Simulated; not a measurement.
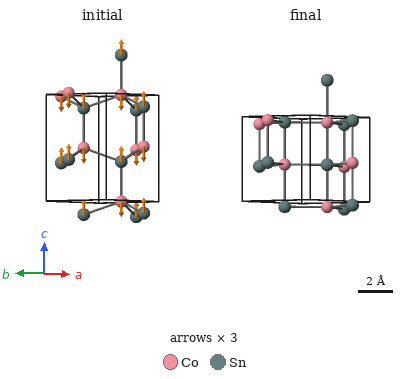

The structure of solid CoSn (a generated structure, set up in P6_3mc) (coarse preliminary run) before (left) and after (right) a relaxation, at one scale. The orange arrows give the displacements (the part carried along by the change of the cell is left out), 3 times their true length.

The picture is a ball-and-stick view of the cell of the calculation, seen from a free direction.

Theory: DFT PBE, scalar-relativistic, plane waves, PAW. Set-up: plane-wave cutoff 420 eV; k-point mesh 6 × 6 × 4; occupations gaussian; smearing width 0.1 eV; collinear spin; cell and atoms relaxed; force threshold 0.04 eV/Å; at most 70 steps.

Describe what moved and what it gained.

Answer. The energy falls by 1.592 eV per cell of the calculation in 9 accepted moves (12 points after the start). Largest force component: 0.19 eV/Å at the start, 0.00017 eV/Å at the end. The pressure goes from 12.09 to 0.27 GPa. The line search rejected the trial step at point 7 of the run, counted from 0. At 2 points the geometry stayed and the basis and grid were re-selected for the new cell (energy shift of 59.8 meV per cell of the calculation at most each time). The largest moves relative to the cell, 0.31 Å, are those of Co and Sn atoms. Largest moves by element: Sn 0.31 Å, Co 0.31 Å. The drawn cell changes as follows: a = b 3.883 → 4.389 Å (+13.0 %), c 6.338 → 5.029 Å (−20.7 %); the volume changes by +1.3 %. Near-neighbour distances that change, for instance: Co–Sn 3.961 → 2.514 Å, Co–Sn 2.378 → 2.534 Å, Co–Sn 2.377 → 2.514 Å. New near contacts form: Co–Sn (3.96 → 2.51 Å). Among the angles between lasting bonds that change: Sn–Co–Sn 109.5° → 90.0°, Co–Sn–Co 109.5° → 90.0°, Co–Sn–Co 109.5° → 120.0°. The space group (tolerance 0.01 Å) goes from P6_3mc (No. 186) to P6_3/mmc (No. 194). The program noted that the starting moments weren't kept. The run may lie on a higher electronic state than the lowest, so the end point isn't shown to be the ground-state structure.

The PBE cell relaxation behind this (4 atoms in its input) needed 11 min on one thread of Intel Xeon at 2.5 GHz (Skylake/Cascade Lake), with a peak memory of 0.44 GiB. The command was `dft run input.yaml --threads 1 --pin off --max-ram 2560MiB --backend cpu --events-out ev --progress --plain --runs-dir out`. The host was shared, so the time is rough. The program was a development build.
